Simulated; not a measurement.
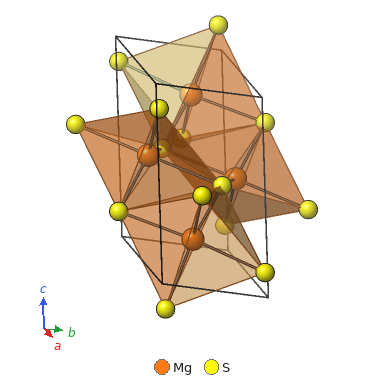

System: MgS, space group I4/mcm (No. 140) (cell built by us, not taken from a database). The picture shows the cell.

Structure:
```yaml
crystal:
  lattice:
    - [-4.28028, 4.28028, 2.62713]
    - [4.28028, -4.28028, 2.62713]
    - [4.28028, 4.28028, -2.62713]
  atoms:
    - { symbol: Mg, position: [0.14320, 0.64320, 0.78640] }
    - { symbol: Mg, position: [0.85680, 0.35680, 0.21360] }
    - { symbol: Mg, position: [0.35680, 0.14320, 0.50000] }
    - { symbol: Mg, position: [0.64320, 0.85680, 0.50000] }
    - { symbol: S, position: [0.84867, 0.65133, 0.50000] }
    - { symbol: S, position: [0.15133, 0.34867, 0.50000] }
    - { symbol: S, position: [0.65133, 0.15133, 0.80266] }
    - { symbol: S, position: [0.34867, 0.84867, 0.19734] }
```

Computed with an electronic-structure code: harmonic phonon frequencies at the irreducible points of a q mesh with atoms at rest in the given cell, q in fractions of the reciprocal cell vectors, no long-range term at q = 0, imaginary frequencies are negative, the first points where there are many; plane waves with PAW datasets. Level: PBE, no spin polarisation.

wave cutoff 420 eV; k mesh 6×6×6; occupations fixed; pressure 0 GPa; phonon method linear response; q mesh 2×2×2.

Predict the phonon frequencies at several wave vectors (in fractions of the reciprocal vectors of the given cell).

No frequency is imaginary, so the structure is stable to these displacements at the wave vectors computed. The highest mode among the wave vectors computed lies at 407.4 cm⁻¹, at (0 0 −0.5) (at the zone centre itself the field of polar modes is left out).

| at | frequency (cm⁻¹) |
| --- | --- |
| (0 0 0) | 0.0 |
| (0 0 0) | 0.0 |
| (0 0 0) | 0.0 |
| (0 0 0) | 79.3 |
| (0 0 0) | 137.8 |
| (0 0 0) | 144.3 |
| (0 0 0) | 144.3 |
| (0 0 0) | 162.6 |
| (0 0 0) | 190.4 |
| (0 0 0) | 203.2 |
| (0 0 0) | 212.9 |
| (0 0 0) | 222.0 |
| (0 0 0) | 222.0 |
| (0 0 0) | 238.2 |
| (0 0 0) | 251.4 |
| (0 0 0) | 258.6 |
| (0 0 0) | 258.6 |
| (0 0 0) | 259.2 |
| (0 0 0) | 259.2 |
| (0 0 0) | 305.6 |
| (0 0 0) | 317.4 |
| (0 0 0) | 317.4 |
| (0 0 0) | 323.1 |
| (0 0 0) | 370.8 |
| (0 0 −0.5) | 30.4 |
| (0 0 −0.5) | 54.9 |
| (0 0 −0.5) | 87.8 |
| (0 0 −0.5) | 119.6 |
| (0 0 −0.5) | 142.0 |
| (0 0 −0.5) | 145.3 |
| (0 0 −0.5) | 151.4 |
| (0 0 −0.5) | 156.7 |
| (0 0 −0.5) | 164.0 |
| (0 0 −0.5) | 195.1 |
| (0 0 −0.5) | 196.6 |
| (0 0 −0.5) | 204.4 |
| (0 0 −0.5) | 218.5 |
| (0 0 −0.5) | 227.5 |
| (0 0 −0.5) | 239.0 |
| (0 0 −0.5) | 251.6 |
| (0 0 −0.5) | 258.8 |
| (0 0 −0.5) | 266.0 |
| (0 0 −0.5) | 274.2 |
| (0 0 −0.5) | 313.5 |
| (0 0 −0.5) | 325.7 |
| (0 0 −0.5) | 348.2 |
| (0 0 −0.5) | 353.1 |
| (0 0 −0.5) | 407.4 |
| (0 −0.5 0) | 103.2 |
| (0 −0.5 0) | 103.2 |
| (0 −0.5 0) | 132.1 |
| (0 −0.5 0) | 132.1 |
| (0 −0.5 0) | 145.8 |
| (0 −0.5 0) | 145.8 |
| (0 −0.5 0) | 178.2 |
| (0 −0.5 0) | 178.2 |
| (0 −0.5 0) | 187.4 |
| (0 −0.5 0) | 187.4 |
| (0 −0.5 0) | 220.2 |
| (0 −0.5 0) | 220.2 |
(the first 60 of 96 rows)

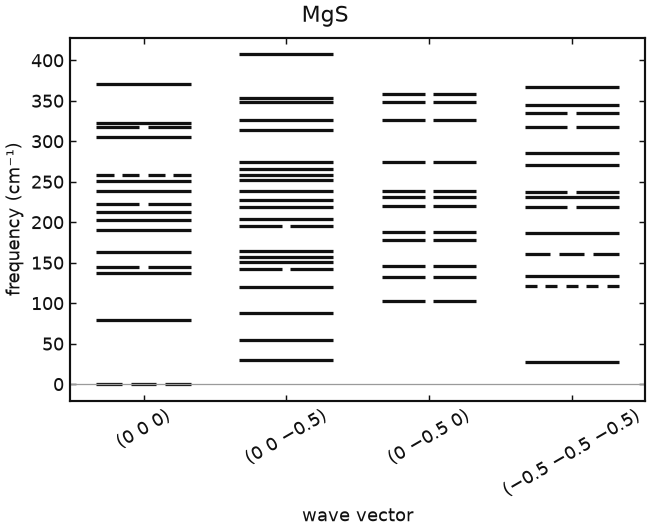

Imaginary frequencies are drawn as negative.

Cost: the PBE phonon run behind this took 8.9 min (wall time) on 4 threads of Arm Neoverse V2, with a peak memory of 3.3 GiB. The command was `dft run input.yaml --threads 4 --pin off --max-ram 8192MiB --backend cpu --events-out ev --progress --plain --runs-dir out`. The host was shared, and the program was a development build.
